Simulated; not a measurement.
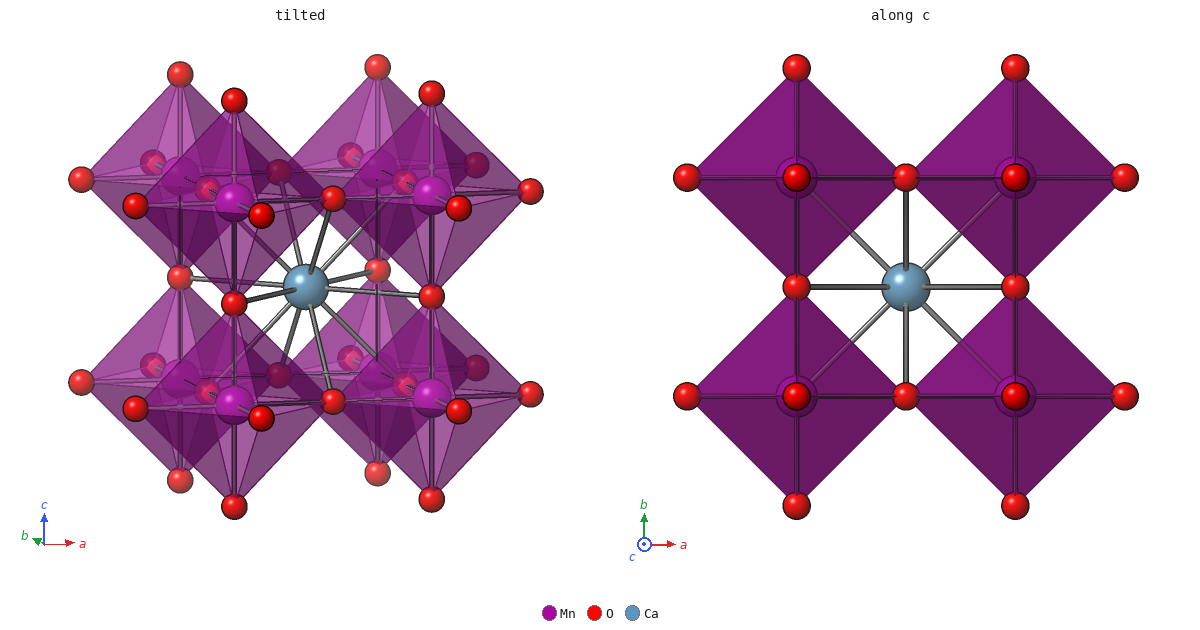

The figure gives a polyhedral picture of the atoms, viewed slightly off an axis and along the c axis. The parallelepiped is the conventional unit cell. A few atoms beyond the faces are included. Cell: a = 3.86 Å, b = 3.86 Å, c = 3.86 Å, α = 90.00°, β = 90.00°, γ = 90.00°.

About the cell: it is a generated cell, made by putting these elements into a known structure type (the compound may or may not exist in this form), and it is unrelaxed. An electronic-structure calculation with the program was run on it.

Q: Give a description of the structure.

A: The solid is CaMnO₃. Space group: Pm-3m (No. 221). Lattice: primitive cubic. Among the common structure types it is cubic perovskite. It has 5 atoms to the cell (1 Ca, 1 Mn, 3 O). The polyhedra are MnO6 octahedra; they share corners. Each Mn atom is coordinated by six O in an octahedral arrangement at about 1.9 Å. The O atoms are each bonded to four Ca and two Mn in a distorted octahedral arrangement (about 2.7 Å to Ca, 1.9 Å to Mn). Each Ca atom is coordinated by twelve O in a cuboctahedral arrangement at about 2.7 Å.

Run with DFT, PAW plane waves, PBE+U and these settings: E_cut = 420 eV, k-points about 0.28 Å⁻¹ apart, Fermi-Dirac smearing of 0.1 eV, U_eff = 5.91 eV on Mn d, collinear spins.

Q: Which atoms carry magnetic moments in this run, and how do they order?

A: The state reached is ferromagnetic. Sizes: Mn 3.2 μB; net moment 6.3 μB in the run's cell of 10 atoms.

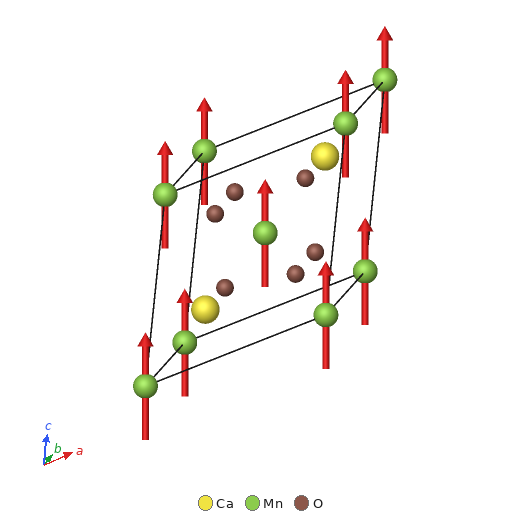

Site moments above 0.25 μB as arrows, small induced ones on non-metal atoms left out (red along the largest or up, blue against, purple across). The run's cell of 10 atoms is drawn, so axes and origin can differ from the first picture.

Q: How large a gap does the method give, if there is one?

A: No gap: in this calculation bands cross the Fermi level.

Q: What net charge does each kind of atom have (Bader)?

A: Ca +1.61 e; Mn +1.89 e; O -1.17 e.

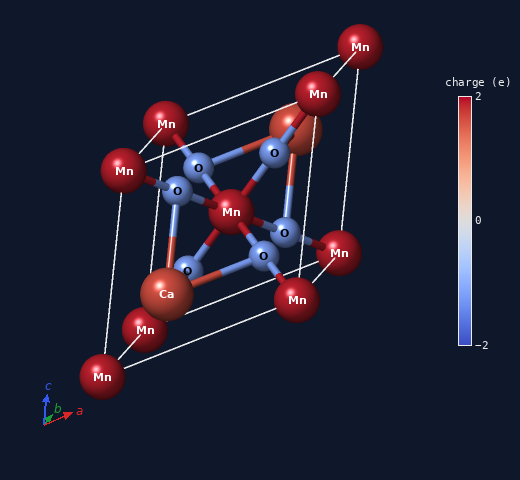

The atoms coloured by those charges. The run's cell of 10 atoms is drawn, so axes and origin can differ from the first picture.

Q: Does this geometry sit at a stationary point of the energy?

A: No. All forces vanish to within 0.01 eV/Å. The pressure is -1.0 GPa, so the cell would contract.

Cost: the run behind this (10 atoms in its input) took 38 s of wall time on 2 threads (processor not recorded). The program was a development build.
